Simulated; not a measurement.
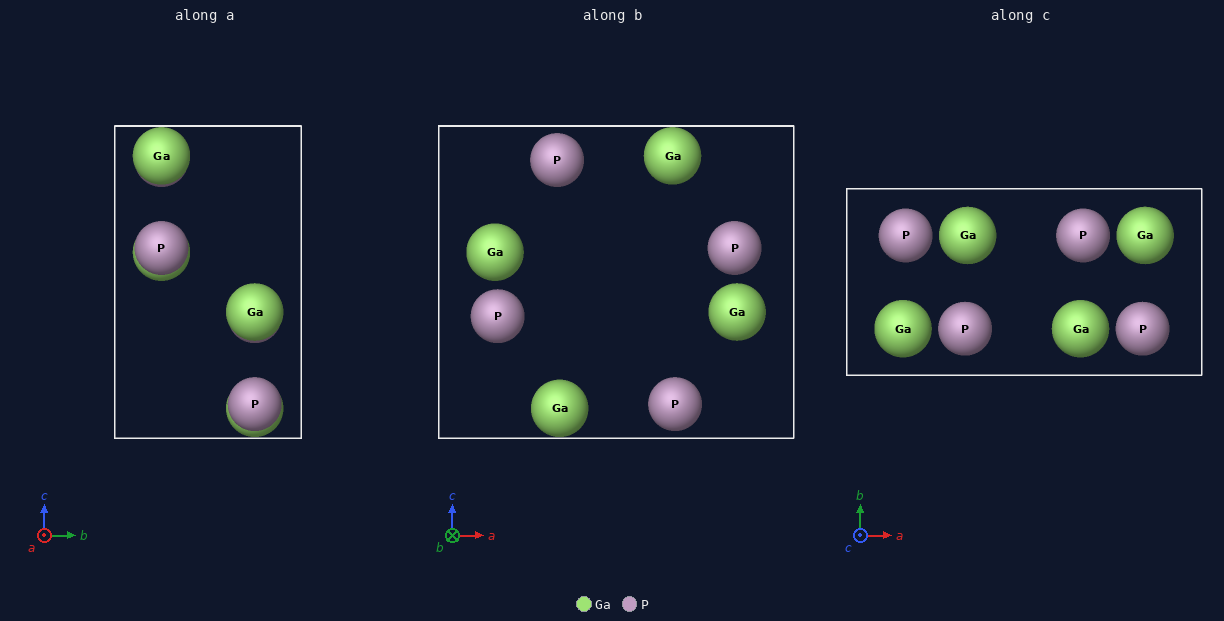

Spheres-only representation of a periodic structure, projected along the a axis, along the b axis and along the c axis. The conventional unit cell is outlined; an atom on or near a face, edge or corner is repeated at each equivalent position.

Lattice parameters: a = 7.5095 Å, b = 3.9444 Å, c = 6.6063 Å, α = 90.000°, β = 90.000°, γ = 90.000°.

Convert the drawing into a CIF with its space group and independent sites, with free fractional coordinates to two decimals.

```cif
data_structure
_symmetry_space_group_name_H-M 'P n m a'
_symmetry_Int_Tables_number 62
_cell_length_a 7.5095
_cell_length_b 3.9444
_cell_length_c 6.6063
_cell_angle_alpha 90.000
_cell_angle_beta 90.000
_cell_angle_gamma 90.000
_cell_volume 195.68
loop_
_atom_site_label
_atom_site_type_symbol
_atom_site_symmetry_multiplicity
_atom_site_Wyckoff_symbol
_atom_site_fract_x
_atom_site_fract_y
_atom_site_fract_z
_atom_site_occupancy
Ga1 Ga 4 c 0.16 0.25 0.60 1
P1 P 4 c 0.83 0.25 0.61 1
```

The structure comes from a structure type filled with these elements by a generator (whether the compound takes this form wasn't checked). A relaxation with the program, DFT PBE, scalar-relativistic, plane waves, PAW gave the geometry drawn.

Timing: the PBE cell relaxation behind this (8 atoms in its input) took 2 min of wall time on one thread of Arm Neoverse V2, with a peak memory of 0.58 GiB. Command: `dft run input.yaml --threads 1 --pin off --max-ram 2560MiB --backend cpu --events-out ev --progress --plain --runs-dir out`. The host was shared, so the time is rough. The program was a development build.
